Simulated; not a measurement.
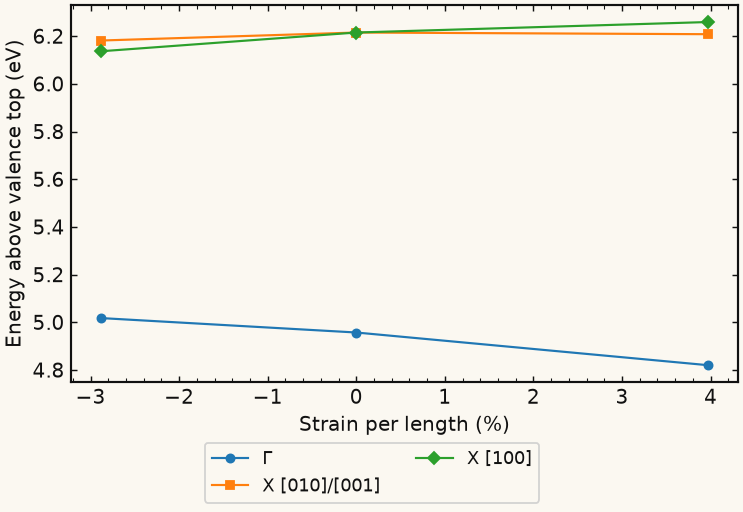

Lowest conduction level at each named k point, counted from the valence-band top at Γ.

System: rocksalt RbCl, space group Fm-3m (No. 225), 2 atoms in the primitive cell, relaxed with r2SCAN; unstrained, cubic a = 6.612 Å. The cell is strained along x with the other two lengths held; symmetry fixes the atoms. Points keep the names of the unstrained cell; those that the strain makes unlike carry their directions on the cubic axes x, y, z. Method: PBE, built-in PAW set, no spin polarisation, no spin-orbit coupling, 6×6×6 k mesh, 420 eV cutoff, Fermi-Dirac smearing of 0.02 eV.

How does the strain split the X points of the conduction band?

Unstrained, the X points are equivalent. At +3.97 % the lowest conduction level is 6.21 eV at X [010]/[001] and 6.26 eV at X [100] above the valence top, a splitting of 0.05 eV, or 13 meV for each 1 % of strain on average.

Which of these conduction levels is lowest, and does that change?

The lowest is the one at Γ, over the whole range, so among these points the gap stays direct.

The values:
| strain | Γ (eV) | X [010]/[001] (eV) | X [100] (eV) |
| --- | --- | --- | --- |
| −2.88 % | 5.02 | 6.18 | 6.14 |
| 0 % | 4.96 | 6.22 | 6.22 |
| +3.97 % | 4.82 | 6.21 | 6.26 |

The strain splits the threefold valence top at Γ, and levels count from its highest part. LDA, GGA and most meta-GGA functionals understate gaps.

Time and hardware: 3 timed runs behind this (PBE single point; inputs of 2 atoms) needed 0.62 to 0.85 s of wall time each, on 2 to 4 threads of AMD EPYC 7R13 (Zen 3), where recorded. Launch command of the longest: `dft run input.yaml --threads 2 --pin off --max-ram 2211MiB --backend cpu --events-out ev --progress --plain --runs-dir out`. Some hosts were shared, so the times are rough. The program was a development build.
